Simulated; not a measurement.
System: WSe2, space group R3m (No. 160), 3 atoms in the primitive cell, relaxed with r2SCAN+rVV10; a = 3.302 Å, c = 19.739 Å (hexagonal axes). Starting point: PBE, built-in PAW set, no spin polarisation, no spin-orbit coupling, 4×4×4 k mesh, 420 eV cutoff, fixed occupations. Many-body step: G0W0 with empty bands 429, screening cutoff 210 eV and frequency treatment contour deformation.

In PBE the smallest gap over these k points is 1.39 eV, with direct gaps of 2.68 eV at (0.00, 0.00, 0.25), 2.69 eV at Z and 3.31 eV at L.

Question: What does G0W0 give?

Answer: Over the k points that were corrected, the smallest gap goes from 1.39 eV in PBE (Z to (0.00, 0.00, 0.25)) to 1.78 eV in G0W0 (Z to (0.00, 0.00, 0.25)), a change of +0.39 eV (+28 %). Counted from the valence top, the lowest empty level moves by +0.39 eV at (0.00, 0.00, 0.25), +0.47 eV at Z and +0.54 eV at L; over the 10 points that were corrected the shifts run from +0.39 to +0.54 eV: a spread of 0.15 eV on a mean of 0.45 eV, so one scissor shift describes this level only roughly. Only two empty levels a point were corrected, so a higher one could drop under them. The top filled level also moves against the valence top, by −0.28 eV at L. The quasiparticle weight (renormalisation factor) lies between 0.73 and 0.77 for the top filled and first empty levels.

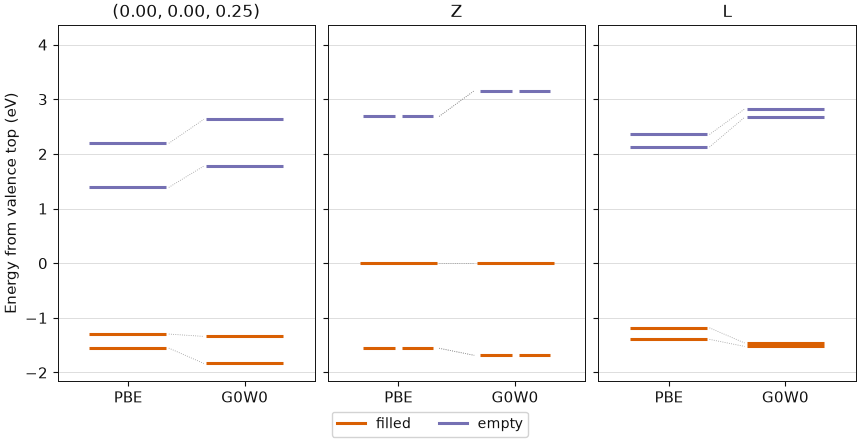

Levels at (0.00, 0.00, 0.25), Z and L in PBE and in G0W0, each set counted from its own valence top. Degenerate partners of corrected states are drawn at the same energy at named points, and can be missing at the others. In reduced coordinates of the cell that was run, Z is (0.5, 0.5, 0.5) and L is (0.5, 0, 0).

```
           k point  PBE direct gap (eV)  G0W0 direct gap (eV)
(0.00, 0.00, 0.25)                 2.68                  3.12
                 Z                 2.69                  3.16
                 L                 3.31                  4.13
```

The k mesh is coarse (spacing up to 0.56 Å⁻¹), so the values aren't converged. Spin-orbit coupling is left out, which matters for W and Se. Bands, cutoffs and mesh are finite, so these values aren't at the basis limit.

Run time: the run behind this (3 atoms in its input) needed 6.1 min of wall time on 2 threads of Intel Xeon 6975P-C (Granite Rapids), with a peak memory of 0.98 GiB. The command was `dft run input.yaml --threads 2 --pin off --max-ram 3686MiB --backend cpu --events-out ev --progress --plain --runs-dir out`. The host was shared, and the program was a development build.
